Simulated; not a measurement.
Rb3Sb, as given below.

```yaml
crystal:
  lattice:
    - [6.42097, 0.00000, 0.00000]
    - [-3.21049, 5.56073, 0.00000]
    - [0.00000, 0.00000, 11.37825]
  atoms:
    - { symbol: Sb, position: [0.33333, 0.66667, 0.25000] }
    - { symbol: Sb, position: [0.66667, 0.33333, 0.75000] }
    - { symbol: Rb, position: [0.00000, 0.00000, 0.25000] }
    - { symbol: Rb, position: [0.00000, 0.00000, 0.75000] }
    - { symbol: Rb, position: [0.33333, 0.66667, 0.58086] }
    - { symbol: Rb, position: [0.66667, 0.33333, 0.08086] }
    - { symbol: Rb, position: [0.33333, 0.66667, 0.91914] }
    - { symbol: Rb, position: [0.66667, 0.33333, 0.41914] }
```

It is based on coordinates from a relaxation with DFT, PAW plane waves, pbe; the starting structure was generated, so it need not be a known form of this composition.

Predict the first 2 clear peaks of the neutron G(r) with σ = 0.07 Å, and name the atom pairs.

Answer. 1. 3.74 Å: Sb–Rb at 3.71–3.76 Å; Rb–Rb at 3.85 Å
2. 4.17 Å: Rb–Rb at 4.14–4.18 Å; Sb–Rb at 4.18 Å

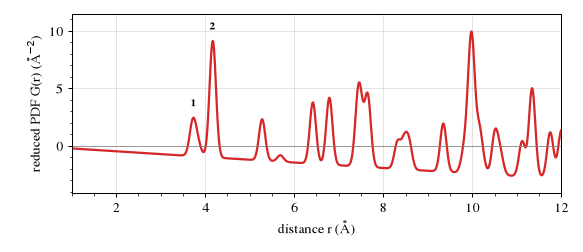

Simulated neutron pair distribution function, G(r) = R(r)/r − 4πρ₀r, summed over the atomic distances of the structure with each pair weighted by the product of the tabulated coherent neutron scattering lengths (natural isotope mix where the element has one); every distance is a Gaussian of σ = 0.07 Å, damped by exp(−(Q_damp r)²/2) with Q_damp = 0.020 Å⁻¹.

Timing: the run behind this (8 atoms in its input) needed 61 s of wall time on 2 threads (processor not recorded). The command was `dft run input.yaml --threads 2 --pin off --max-ram 3584MiB --backend cpu --events-out ev --progress --plain --runs-dir out`. The program was a development build.
